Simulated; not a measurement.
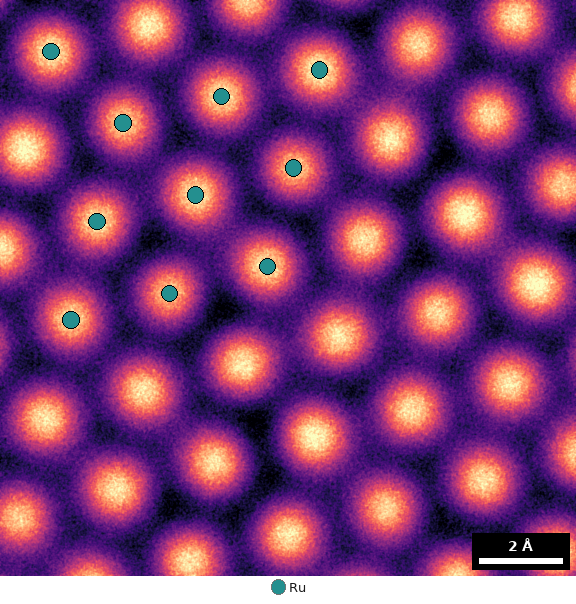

Dark-field STEM-like image of Ru (P6/mmm, No. 191) along [001]. The image is simulated as a sum over atoms of Z^1.6, blurred by a 1.30 Å probe (no channelling). The probe carries 15 % of its weight in a tail 2.5 times as wide. The display is stretched by a gamma of 0.8; percentages refer to the linear signal. Shot noise and the speckle of an amorphous layer were added. Model: the end point of a relaxation with DFT, revPBE, plane waves (420 eV) with PAW, scalar-relativistic; the starting structure was generated, so it need not be a known form of this composition.

Coloured dots in one corner mark the columns of the model.

> Interpret the image.

The columns repeat on a hexagonal net with a repeat of 2.47 Å (plane group p6mm). All columns are alike (Ru). The shortest distance between visible columns is 2.47 Å in projection. Along the beam the structure repeats every 2.69 Å (by the cell; the image doesn't show it).

Time and hardware: the revPBE relaxation behind this (3 atoms in its input) took 7.8 s of wall time on 2 threads (processor not recorded). The program was a development build.
